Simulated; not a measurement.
# CdSnAs$_{2}$: a failed or faulty run and its cure

System: CdSnAs$_{2}$ (P3m1, 4 atoms in the cell).
Method of run A: DFT, r2SCAN, plane waves, PAW.

The structure was built on a prototype by a generator; it need not be a known phase. The geometry comes from this level: r2SCAN. Text and figures count atoms from 1; the logs count them from 0 in places.

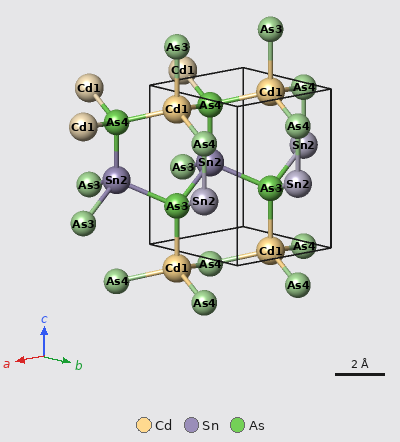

The structure (ball-and-stick view of the cell of the calculation, repeated 2 × 1 × 1, seen at an oblique angle; neighbours outside the cell are drawn fainter; atoms are numbered from 1 in the order of the input). Near neighbours in the crystal (not all of them lie inside the picture): Cd has 4 As at 2.58 to 2.78 Å; Sn has 4 As at 2.56 to 2.73 Å; As has 1 Cd at 2.78 Å and 3 Sn at 2.73 Å; As has 3 Cd at 2.58 Å and 1 Sn at 2.56 Å.

### Input, run A
```yaml
crystal:
  lattice:
    - [4.3300969865, 0.0, 0.0]
    - [-2.1650484933, 3.7499739912, 0.0]
    - [0.0, 0.0, 7.0758528068]
  atoms:
    - { symbol: Cd, position: [0.3333333333, 0.6666666667, -0.0249435661] }
    - { symbol: Sn, position: [0.6666666667, 0.3333333333, 0.52264517] }
    - { symbol: As, position: [0.3333333333, 0.6666666667, 0.3675737402] }
    - { symbol: As, position: [0.6666666667, 0.3333333333, 0.8847246559] }
kpoints:
  mp_grid: { grid: [6, 6, 4] }
hamiltonian:
  xc: r2scan
scf:
  occupations: { method: fermi_dirac, width: 0.02 }
  n_extra_bands: 5
  eigensolver: { kind: dense }
output:
  forces: true
  stress: true
  eigenvalues: true
```

Launched with:
```bash
dft run input.yaml --threads 4 --pin off --max-ram 3686MiB --backend cpu --events-out ev --progress --plain --runs-dir out
```

Hardware: 4 threads of Arm Neoverse N1, 90 GiB of memory available, shared host.

### End of the output (run A)
```
[...]
scf.n_extra_bands = 5 over 32 filled bands (N_el = 64.0): the run solves 37 bands
Engine: dft, aarch64-unknown-linux-gnu
Pseudopotentials: kind: paw
Pseudopotential: Cd, paw, valence charge 20, recommended cutoff 500 eV (meta_gga), Cd.paw
Pseudopotential: Sn, paw, valence charge 14, recommended cutoff 500 eV (meta_gga), Sn.paw
Pseudopotential: As, paw, valence charge 15, recommended cutoff 500 eV (meta_gga), As.paw
Functional definition: r2SCAN
  parameter k0 = 0.174
  parameter k1 = 0.065
  parameter a1 = 4.9479
  exchange = r2scan_x(k0 = k0, k1 = k1, a1 = a1)
  correlation = r2scan_c
Error: memory limit exceeded: the `scf loop` phase needs 6.42 GiB against the run's memory maximum of 3.60 GiB; largest carriers: dense eigenproblem matrices 3.04 GiB, dense eigenproblem work in flight 2.63 GiB, unmodelled-tail allowance 0.36 GiB, projector tables 0.12 GiB, ion tables 0.12 GiB; this run sums exchange and correlation above basis.xc_grid: 1 (its plan line states the level, which a resume's fixed deck keeps): xc box scratch, where this phase holds it, is freed by typing basis.xc_grid: 1 where that is served, the dense box, on which forces and the stress change with where the atoms sit on the grid; above 1 it holds sets of fields, each of the dense FFT grid's size, one where xc_sum_sets_ram_shed is told, and more where that grid is small for the threads, which a lower --threads can ease, or where more sets divide its points along the first axis more evenly among the threads; basis.xc_grid: 2 can take less where it holds more than four sets; beside a kernel that the sum folds it holds no such fields, which stand under nonlocal-correlation fold; on files that bring a core charge a lower level frees more under converged xc re-evaluation or converged xc re-evaluation excess, where this phase holds it, and far more under ion tables or, behind the SCF, source scf tables, which hold that charge on the exchange–correlation grid, the cube of the level in points for each point of the dense grid (where the key is left out runs that use forces, runs that use the stress, dielectric runs by a finite field, finite-displacement phonons, runs of phonons.displacement_patterns under a GGA or a meta-GGA, phonons by method: dfpt, dielectric runs by the response, runs on support functions, runs on PAW files under a meta-GGA or a hybrid on one, runs at kind: all_electron or under a hybrid on a GGA, runs under a text's formulas of a gradient, and runs on PAW files that evaluate rPW86 or Becke's exchange or LYP's correlation can take a finer level, which can go by the root key accuracy; a number is taken as typed; a frozen pass over a finer state takes that state's level too); a lower level also moves a phonon response's frequencies, a U that a linear-response series measures and a field's Born charges, by the response (dielectric, § Limitations, in the input reference) or by a finite field; with basis.ecutrho_ratio left out a phonons.method: dfpt run under a GGA can take a denser grid at level 1, and more memory; under checkpoint.post_process_only, output.atomic_orbital_hamiltonian's pass stands at its saved state's level: that level is lowered only in the run that saves the state, and a lower --threads takes less chiefly on a dense grid that is small for the threads; wavefunction blocks cannot be spilled: the dense eigensolver keeps every wavefunction block in memory
with nothing else changed it takes a maximum of at least 6.43 GiB, with nothing to spare, and 7.07 GiB leaves up to a tenth: --max-ram 7.07GiB where that set the maximum, else more of the term that did, and with no share typed, where 7.07 GiB is over 0.88 of the host's memory or its container's limit, a share of 0.88 or more that holds the maximum too (--max-ram-frac F), where one does; The budget is ten elevenths of this run's memory maximum, which was set by `override`, `--max-ram`. Only more of that lifts it, as far as the next of its terms, where there is one: `probe`, the memory found free on the host or within its container's limit (plus what this process already holds); `hard-limit-fraction`, `--max-ram-frac`'s share of the host's memory or its container's limit, at most the whole. Or run on fewer --threads (every phase holds memory for each worker), or reduce the deck (k-points, bands, cutoff, basis.xc_grid; a resume cannot: its deck is fixed); --dry-run prints the memory plan (there is none under scf.eigensolver.kind: dense, nor of a phonons: deck that is refused for the q-mesh of its integrals; under relax.cell it leaves out what runs after the relaxation; the manual's page Python interface lists what else it leaves out, under The engine at run.memory_plan())
```

**What went wrong, and how is the input to be mended?**

Settings noted for this run: scf.eigensolver.kind = dense. The program refused the input: “memory limit exceeded: the `scf loop` phase needs 6.42 GiB against the run's memory maximum of 3.60 GiB; largest carriers: dense eigenproblem matrices 3.04 GiB, dense eigenproblem work in flight 2.63 GiB, unmodelled-tail allowance 0.36 GiB, projector tables 0.12 GiB, ion tables 0.12 GiB …”

A run of the same system that converges differs from this input as follows (lines with − go, lines with + come):
```diff
-  eigensolver: { kind: dense }
```

### Output, shortened to warnings, some set-up lines, iterations and results (run B)
```
Basis set: ecut = 500 eV, 2875 PW (Γ), exchange–correlation on 128×128×216 points (64 copies of the dense FFT grid, shifted against one another)
Symmetry: 6 space group operations
k-points: 24 of 144 (time reversal used)
Initial density: superposition of atomic densities (neutral atoms: chi_scale 0, normalization atom), corrected by the library's trained network
[...]
SCF iter   1: F=—  HF=-24036.475261 eV  |F-HF|=—  |Δ(HF+E_count)|=         —  Δρ=5.95e-3  dr2=1.08e-1  dr2_τ=1.54e-2  ethr=1.77e-3  ⟨swp⟩=6.7  Hψ=3492  notcnv=0
SCF iter   2: F=—  HF=-24036.475967 eV  |F-HF|=—  |Δ(HF+E_count)|=   7.07e-4  Δρ=3.53e-3  dr2=4.06e-2  dr2_τ=7.23e-4  ethr=1.69e-4  ⟨swp⟩=3.0  Hψ=1949  notcnv=0  defer=20
SCF iter   3: F=—  HF=-24036.462698 eV  |F-HF|=—  |Δ(HF+E_count)|=   1.33e-2  Δρ=9.11e-4  dr2=2.13e-3  dr2_τ=2.24e-5  ethr=6.34e-5  ⟨swp⟩=3.2  Hψ=1739  notcnv=0  defer=20
SCF iter   4: F=—  HF=-24036.462169 eV  |F-HF|=—  |Δ(HF+E_count)|=   5.29e-4  Δρ=2.63e-4  dr2=2.27e-4  dr2_τ=6.41e-6  ethr=3.33e-6  ⟨swp⟩=2.2  Hψ=1681  notcnv=0  defer=15
SCF iter   5: F=—  HF=-24036.462136 eV  |F-HF|=—  |Δ(HF+E_count)|=   3.22e-5  Δρ=8.00e-5  dr2=1.52e-5  dr2_τ=5.08e-7  ethr=3.55e-7  ⟨swp⟩=2.0  Hψ=1306  notcnv=0  defer=15
SCF iter   6: F=—  HF=-24036.462109 eV  |F-HF|=—  |Δ(HF+E_count)|=   2.71e-5  Δρ=2.33e-5  dr2=3.98e-7  dr2_τ=3.27e-8  ethr=2.38e-8  ⟨swp⟩=2.0  Hψ=1431  notcnv=0  defer=15
SCF iter   7: F=-24036.462110 eV  HF=-24036.462110 eV  |F-HF|=3.24e-8  |Δ(HF+E_count)|=   3.56e-7  Δρ=6.43e-6  dr2=2.40e-8  dr2_τ=2.43e-9  ethr=1.56e-10  ⟨swp⟩=9.3  Hψ=3690  …
SCF 1 converged in 7 iterations: F = -24036.462110 eV  dr2 = 2.40e-8
SCF converged after 7 iterations
Free energy (F): -24036.462110 eV
Harris-Foulkes:  -24036.462110 eV  (|F-HF|=3.24e-8)
Internal energy: -24036.461314 eV  (E = F + TS)
E sigma→0 (E₀):  -24036.461712 eV
Entropy (-TS):   -0.000796 eV (-0.199 meV/atom)
Fermi energy:    8.186062 eV
--- Per-component energies (eV) ---
  E_band       = -1206.746355
  E_kinetic    = 896.917546
  E_local      = -9097.545271  (includes V_loc(G=0)·N_el)
  E_nonlocal   = -1338.859809
  E_hartree    = 4652.257790
  E_xc         = -690.219189
  E_vxc        = -517.914305  (∫ρ·V_xc dr)
  E_paw        = -11962.015048  (= ΣΔE_a)
  E_vpaw       = -486.777321  (= ΣTr[D̂ρ^β])
  E_aug_tail   = -0.000006  (compensation charges beyond the density's cutoff)
  E_vtau       = 32.912423  (kinetic-family band-sum trace: ∫τ·v_τ [+ j·A + Jᵃ·Aᵃ] dr)
  E_ewald      = -6494.253060
  E_core_change = -2.744266  (= ΣΔE_core)
  E_smearing   = -0.000796  (= −TS)
  E_closure    = 0.000000  (closes the sum)
  Σ components = -24036.462110   (vs F -24036.462110, Δ=0.00e0)
--- Forces (eV/Å), atoms counted from 1 ---
  atom   1  Cd    -0.00000000    -0.00000000     0.00145372
  atom   2  Sn    -0.00000000     0.00000000    -0.00451048
  atom   3  As     0.00000000    -0.00000000    -0.00052614
  atom   4  As    -0.00000000     0.00000000     0.00361627
  max |Σ_I F_I| component: 3.34e-5 eV/Å
--- Stress (GPa, compression-positive) ---
       -0.007975      -0.000000       0.000000
       -0.000000      -0.007975      -0.000000
        0.000000      -0.000000      -0.007637
  P = ⅓ Tr σ = -0.0079 GPa (-0.079 kbar)
```

### The two runs side by side

```tsv
quantity	run A	run B
outcome	refused	converged
free energy per atom (eV)	–	−6009.1155
gap on the mesh (eV)	–	0.00
pressure (GPa)	–	−0.01
volume per atom (Å³)	–	28.72
largest force (eV/Å)	–	0.005
SCF iterations	–	7
irreducible k-points	–	24
plane waves at Γ	–	2875
```
